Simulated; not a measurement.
## What a change does: single-point calculation on GaIn₃P₄

System: GaIn₃P₄ (interface cell, 8 atoms in the cell).
Method of run 1: DFT, PBEsol, PAW, plane waves.

Text and figures count atoms from 1; the logs count them from 0 in places.

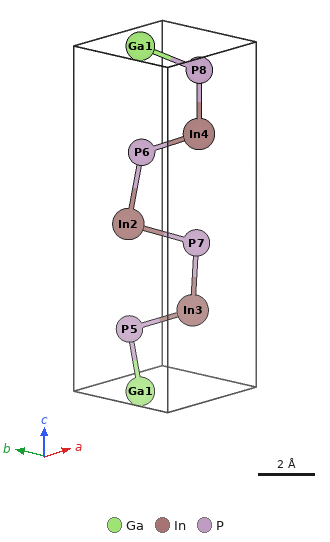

The structure as given in the input (ball-and-stick view of the cell of the calculation, seen at an oblique angle; atoms are numbered from 1 in the order of the input). Near neighbours in the crystal (not all of them lie inside the picture): Ga has 4 P at 2.39 to 2.52 Å; In has 4 P at 2.21 to 2.88 Å; P has 1 Ga at 2.47 Å and 3 In at 2.24 to 2.41 Å; P has 4 In at 2.21 to 2.88 Å; P has 3 Ga at 2.39 to 2.52 Å and 1 In at 2.59 Å.

## Input file, run 1
```yaml
crystal:
  lattice:
    - [3.833461, 0.000000, 0.000000]
    - [-1.916731, 3.319875, 0.000000]
    - [0.000000, 0.000000, 13.996815]
  atoms:
    - { symbol: Ga, position: [0.345745, 0.617007, 0.997790] }
    - { symbol: In, position: [0.286675, 0.688630, 0.482449] }
    - { symbol: In, position: [0.672534, 0.368542, 0.223857] }
    - { symbol: In, position: [0.682792, 0.311394, 0.737498] }
    - { symbol: P, position: [0.345583, 0.732495, 0.171350] }
    - { symbol: P, position: [0.388283, 0.643634, 0.685458] }
    - { symbol: P, position: [0.656639, 0.313203, 0.423717] }
    - { symbol: P, position: [0.682295, 0.306586, 0.922748] }
kpoints:
  mp_grid: { grid: [4, 4, 1] }
hamiltonian:
  xc: pbesol
scf:
  occupations: { method: fermi_dirac, width: 0.01 }
output:
  forces: true
  eigenvalues: true
  stress: true
  populations: true
```

Launched with:
```bash
dft run in.yaml --threads 8 --pin off --max-ram 13300MiB --runs-dir r --events-out ev --progress --plain
```

Hardware: 8 threads of Arm Neoverse-V2, 14 GiB of memory available, shared host.

## Output, shortened to warnings, some set-up lines, iterations and results (run 1)
```
Basis set: ecut = 420 eV, 3503 PW (Γ), exchange–correlation on 54×54×192 points (8 copies of the dense FFT grid, shifted against one another)
Symmetry: 1 space group operations
k-points: 10 of 16 (time reversal used)
Initial density: superposition of atomic densities (neutral atoms: chi_scale 0, normalization atom), corrected by the library's trained network
[...]
SCF iter   1: F=—  HF=-23278.192714 eV  |F-HF|=—  |Δ(HF+E_count)|=         —  Δρ=4.30e-3  dr2=5.24e-2  ethr=1.77e-3  ⟨swp⟩=9.9  Hψ=2180  notcnv=0
SCF iter   2: F=—  HF=-23278.182128 eV  |F-HF|=—  |Δ(HF+E_count)|=   1.06e-2  Δρ=1.72e-3  dr2=6.50e-3  ethr=7.28e-5  ⟨swp⟩=3.8  Hψ=917  notcnv=0  defer=30
SCF iter   3: F=—  HF=-23278.180350 eV  |F-HF|=—  |Δ(HF+E_count)|=   1.78e-3  Δρ=4.53e-4  dr2=6.60e-4  ethr=9.03e-6  ⟨swp⟩=4.0  Hψ=964  notcnv=0  defer=30
SCF iter   4: F=—  HF=-23278.180301 eV  |F-HF|=—  |Δ(HF+E_count)|=   4.90e-5  Δρ=1.71e-4  dr2=7.02e-5  ethr=9.17e-7  ⟨swp⟩=2.1  Hψ=700  notcnv=0  defer=30
SCF iter   5: F=—  HF=-23278.180316 eV  |F-HF|=—  |Δ(HF+E_count)|=   1.58e-5  Δρ=6.01e-5  dr2=1.33e-5  ethr=9.75e-8  ⟨swp⟩=2.0  Hψ=684  notcnv=0  defer=30
SCF iter   6: F=—  HF=-23278.180316 eV  |F-HF|=—  |Δ(HF+E_count)|=   6.79e-7  Δρ=2.59e-5  dr2=2.38e-6  ethr=1.84e-8  ⟨swp⟩=2.5  Hψ=698  notcnv=0  defer=30
SCF iter   7: F=—  HF=-23278.180316 eV  |F-HF|=—  |Δ(HF+E_count)|=   4.61e-7  Δρ=6.99e-6  dr2=1.65e-7  ethr=3.31e-9  ⟨swp⟩=2.5  Hψ=696  notcnv=0  defer=30
SCF iter   8: F=-23278.180316 eV  HF=-23278.180316 eV  |F-HF|=2.40e-10  |Δ(HF+E_count)|=   1.01e-7  Δρ=2.37e-6  dr2=2.04e-8  ethr=1.39e-10  ⟨swp⟩=12.7  Hψ=1946  notcnv=0
SCF 1 converged in 8 iterations: F = -23278.180316 eV  dr2 = 2.04e-8
SCF converged after 8 iterations
Free energy (F): -23278.180316 eV
Harris-Foulkes:  -23278.180316 eV  (|F-HF|=2.40e-10)
Internal energy: -23278.180316 eV  (E = F + TS)
E sigma→0 (E₀):  -23278.180316 eV
Entropy (-TS):   -0.000000 eV (-0.000 meV/atom)
Fermi energy:    8.590996 eV
--- Per-component energies (eV) ---
  E_band       = -173.337105
  E_kinetic    = 1142.116950
  E_local      = -6333.471586  (includes V_loc(G=0)·N_el)
  E_nonlocal   = 1671.529316
  E_hartree    = 2654.333995
  E_xc         = -958.330091
  E_vxc        = -607.567858  (∫ρ·V_xc dr)
  E_paw        = -16421.232892  (= ΣΔE_a)
  E_vpaw       = -1354.616343  (= ΣTr[D̂ρ^β])
  E_aug_tail   = -0.000029  (compensation charges beyond the density's cutoff)
  E_ewald      = -5034.881048
  E_core_change = 1.755070  (= ΣΔE_core)
  E_smearing   = -0.000000  (= −TS)
  E_closure    = 0.000000  (closes the sum)
  Σ components = -23278.180316   (vs F -23278.180316, Δ=0.00e0)
--- Forces (eV/Å), atoms counted from 1 ---
  atom   1  Ga    -0.37074778     0.64669411    -1.30253230
  atom   2  In     2.36315819    -1.63312364     2.61065313
  atom   3  In    -0.35495059     1.84511286     2.49217074
  atom   4  In     2.60412463    -0.58284945     1.99476125
  atom   5  P      0.55485127    -2.23461232    -2.22572449
  atom   6  P     -2.92635988     0.71553066    -2.89164205
  atom   7  P     -2.10866572     1.64859024    -2.50405059
  atom   8  P      0.23858219    -0.40534203     1.82635791
  max |Σ_I F_I| component: 7.71e-6 eV/Å
--- Stress (GPa, compression-positive) ---
       16.311325       0.784610       2.376376
        0.784610      23.287534       0.020833
        2.376375       0.020833      -4.246765
  P = ⅓ Tr σ = 11.7840 GPa (117.840 kbar)
--- Löwdin populations: 8 sites ---
  site symbol       q [e]
     0     Ga     12.9514
     1     In     12.6852
     2     In     12.6736
     3     In     12.7043
     4      P      5.1792
     5      P      5.2486
     6      P      5.2598
     7      P      5.0775
  spilling = 0.003062 (of n_electrons = 72.000000)
```

The input of run 2 differs as follows (lines with − go, lines with + come):
```diff
+accuracy: high
+total_charge: -2
+  max_iter: 90
-  populations: true
```

What does this change do to the results?

The total energies belong to different systems, so their difference says nothing on which is more stable or more accurate. The largest force goes from 4.176 to 3.710 eV/Å. A charged cell is computed with a uniform neutralising background, so its energy and pressure depend on the cell and aren't those of a real crystal. The SCF takes 16 iterations against 8.

## Output, shortened to warnings, some set-up lines, iterations and results (run 2)
```
Basis set: ecut = 420 eV, 3503 PW (Γ), exchange–correlation on 60×60×216 points (8 copies of the dense FFT grid, shifted against one another)
Symmetry: 1 space group operations
k-points: 10 of 16 (time reversal used)
Initial density: superposition of atomic densities (neutral atoms scaled as one to the charged cell's electrons: chi_scale 0, normalization atom), corrected by the library's trained network
[...]
SCF iter   1: F=—  HF=-23263.430859 eV  |F-HF|=—  |Δ(HF+E_count)|=         —  Δρ=7.89e-2  dr2=1.07e1  ethr=1.77e-3  ⟨swp⟩=10.5  Hψ=2462  notcnv=0
SCF iter   2: F=—  HF=-23263.525541 eV  |F-HF|=—  |Δ(HF+E_count)|=   9.47e-2  Δρ=7.65e-2  dr2=7.85e0  ethr=1.77e-3  ⟨swp⟩=4.7  Hψ=1475  notcnv=0  defer=20
SCF iter   3: F=—  HF=-23259.437191 eV  |F-HF|=—  |Δ(HF+E_count)|=    4.09e0  Δρ=7.91e-3  dr2=4.62e-1  ethr=1.77e-3  ⟨swp⟩=4.0  Hψ=1214  notcnv=0  defer=18
SCF iter   4: F=—  HF=-23259.419272 eV  |F-HF|=—  |Δ(HF+E_count)|=   1.79e-2  Δρ=3.25e-3  dr2=1.03e-1  ethr=6.24e-4  ⟨swp⟩=2.2  Hψ=782  notcnv=0  defer=16
SCF iter   5: F=—  HF=-23259.411751 eV  |F-HF|=—  |Δ(HF+E_count)|=   7.52e-3  Δρ=1.12e-3  dr2=1.33e-2  ethr=1.39e-4  ⟨swp⟩=2.8  Hψ=754  notcnv=0  defer=16
[... 7 lines ...]
SCF iter  13: F=—  HF=-23259.411397 eV  |F-HF|=—  |Δ(HF+E_count)|=   1.79e-9  Δρ=7.51e-7  dr2=3.76e-9  ethr=4.59e-11  ⟨swp⟩=2.9  Hψ=769  notcnv=0
SCF iter  14: F=—  HF=-23259.411397 eV  |F-HF|=—  |Δ(HF+E_count)|=  1.46e-10  Δρ=3.71e-7  dr2=1.32e-9  ethr=5.07e-12  ⟨swp⟩=2.0  Hψ=707  notcnv=0
SCF iter  15: F=—  HF=-23259.411397 eV  |F-HF|=—  |Δ(HF+E_count)|=  2.55e-11  Δρ=2.42e-7  dr2=2.30e-10  ethr=1.78e-12  ⟨swp⟩=2.0  Hψ=655  notcnv=0
SCF iter  16: F=-23259.411397 eV  HF=-23259.411397 eV  |F-HF|=3.27e-11  |Δ(HF+E_count)|=  7.64e-11  Δρ=7.65e-8  dr2=3.74e-11  ethr=1.00e-12  ⟨swp⟩=5.5  Hψ=1587  notcnv=0
SCF 1 converged in 16 iterations: F = -23259.411397 eV  dr2 = 3.74e-11
SCF converged after 16 iterations
Free energy (F): -23259.411397 eV
Harris-Foulkes:  -23259.411397 eV  (|F-HF|=3.27e-11)
Internal energy: -23259.407693 eV  (E = F + TS)
E sigma→0 (E₀):  -23259.409545 eV
Entropy (-TS):   -0.003704 eV (-0.463 meV/atom)
Fermi energy:    9.636346 eV
--- Per-component energies (eV) ---
  E_band       = -156.835707
  E_kinetic    = 1170.035194
  E_local      = -6329.155689  (includes V_loc(G=0)·N_el)
  E_nonlocal   = 1676.421516
  E_hartree    = 2654.525623
  E_xc         = -979.848037
  E_vxc        = -635.111980  (∫ρ·V_xc dr)
  E_paw        = -16418.260293  (= ΣΔE_a)
  E_vpaw       = -1348.075933  (= ΣTr[D̂ρ^β])
  E_aug_tail   = -0.000028  (compensation charges beyond the density's cutoff)
  E_ewald      = -5034.881048
  E_core_change = 1.755070  (= ΣΔE_core)
  E_smearing   = -0.003704  (= −TS)
  E_closure    = 0.000000  (closes the sum)
  E_deformation_potential = -28.267252  (in the stress; not in F)
  Σ components = -23259.411397   (vs F -23259.411397, Δ=0.00e0)
--- Forces (eV/Å), atoms counted from 1 ---
  atom   1  Ga    -0.18568795     0.33717934    -0.76168177
  atom   2  In     2.02613681    -1.43517723     2.75622795
  atom   3  In    -0.43224237     1.74392320     2.60952746
  atom   4  In     2.48526705    -0.56198267     2.32874312
  atom   5  P      0.29977960    -1.74034088    -2.59990280
  atom   6  P     -2.42860705     0.50214570    -2.61349474
  atom   7  P     -2.00953298     1.51842905    -2.56799154
  atom   8  P      0.24488706    -0.36417637     0.84857141
  max |Σ_I F_I| component: 9.15e-7 eV/Å
--- Stress (GPa, compression-positive) ---
       12.806902       0.568753       2.737882
        0.568753      19.579595       0.191876
        2.737882       0.191876       4.771396
  P = ⅓ Tr σ = 12.3860 GPa (123.860 kbar)
```

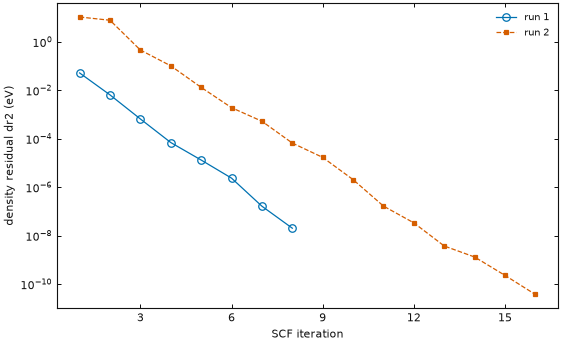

Convergence of the two runs: density residual dr2 against the SCF iteration. Run 1 takes 8 iterations in all, and run 2 takes 16.

## The two runs side by side

| quantity | run 1 | run 2 |
| --- | --- | --- |
| outcome | converged | converged |
| free energy per atom (eV) | −2909.7725 | −2907.4264 |
| largest force (eV/Å) | 4.176 | 3.710 |
| SCF iterations | 8 | 16 |
| irreducible k-points | 10 | 10 |
| plane waves at Γ | 3503 | 3503 |
| wall time (shared host) | 2.3 s | 2 s |
